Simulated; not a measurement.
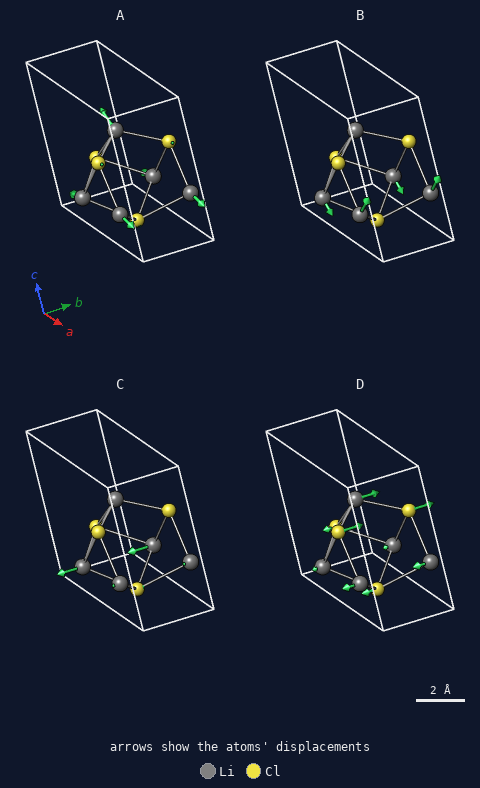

Four optical modes of crystalline LiCl (a generated structure) at the zone centre, in no order. Displacements are drawn as green arrows; their common scale and sign are arbitrary. The picture is a ball-and-stick view of the cell of the calculation, seen from a free direction.

All numbers below come from DFT PBE, scalar-relativistic, plane waves, PAW. Set-up: plane-wave cutoff 420 eV; k-point mesh 4 × 6 × 4; occupations fixed; no spin polarisation.

Frequencies are those without the non-analytic (LO–TO) term.

Rank the modes by frequency, softest first.

Answer. D (105 cm⁻¹), B (160 cm⁻¹), C (200 cm⁻¹), A (385 cm⁻¹). D, A″: All motion is along b; atoms of one kind move against one another, with no net shift of any sublattice; it mainly bends the Cl–Li bonds; the kinetic energy is shared as Cl 85 %, Li 15 %. B, A′: The kinetic energy is shared as Li 82 %, Cl 18 %. C, A″: All motion is along b; the kinetic energy is shared as Li 91 %, Cl 9 %. A, A′: It stretches the shortest Cl–Li bonds (2.34 Å); the kinetic energy is shared as Li 96 %, Cl 4 %.

Time and hardware: the PBE phonon run behind this needed 8.6 min (wall time) on one thread of Arm Neoverse V1, with a peak memory of 0.97 GiB. The command was `dft run input.yaml --threads 1 --pin off --max-ram 2560MiB --backend cpu --events-out ev --progress --plain --runs-dir out`. The host was shared, and the program was a development build.
